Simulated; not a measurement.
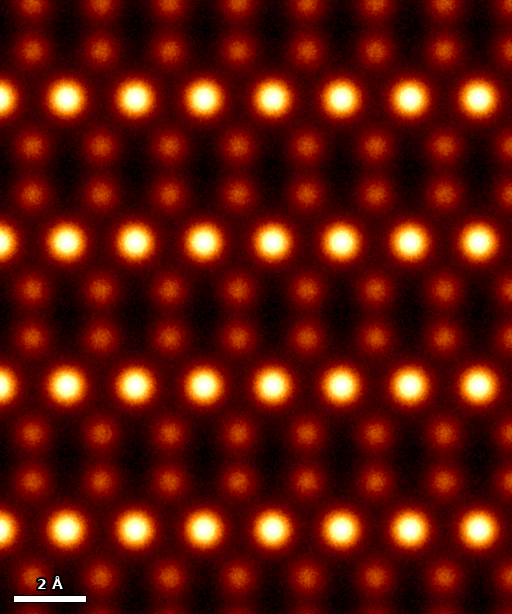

Integrated-DPC-like image of a crystal. Simulated as the projected potential of neutral atoms (B = 0.5 Å²) blurred by a 0.50 Å probe, the thin-sample limit of integrated differential phase contrast. The display is stretched by a gamma of 0.8; percentages refer to the linear signal. Shot noise was added.

What two-dimensional lattice does the image show, and how large is its cell?

The pattern repeats on a rectangular net of 1.9 × 4.0 Å.

What is the plane group of the image?

p2mm: mirror lines in two perpendicular directions, with twofold points where they cross.

How many columns does the smallest repeating cell hold, and how many levels of brightness?

3 columns in the primitive cell of 7.6 Å², with 2 levels of brightness (about 100, 30 % of the brightest, counted from the darkest point).

The crystal is TmAl$_{2}$ (P6/mmm, No. 191) seen along [102]. Model: coordinates from a relaxation at fixed volume with DFT PBEsol, scalar-relativistic, plane waves, PAW; the starting structure was generated, so it need not be a known form of this composition.

The PBEsol fixed-volume relaxation behind this (3 atoms in its input) took 29 s on 4 threads (processor not recorded). The program was a development build.
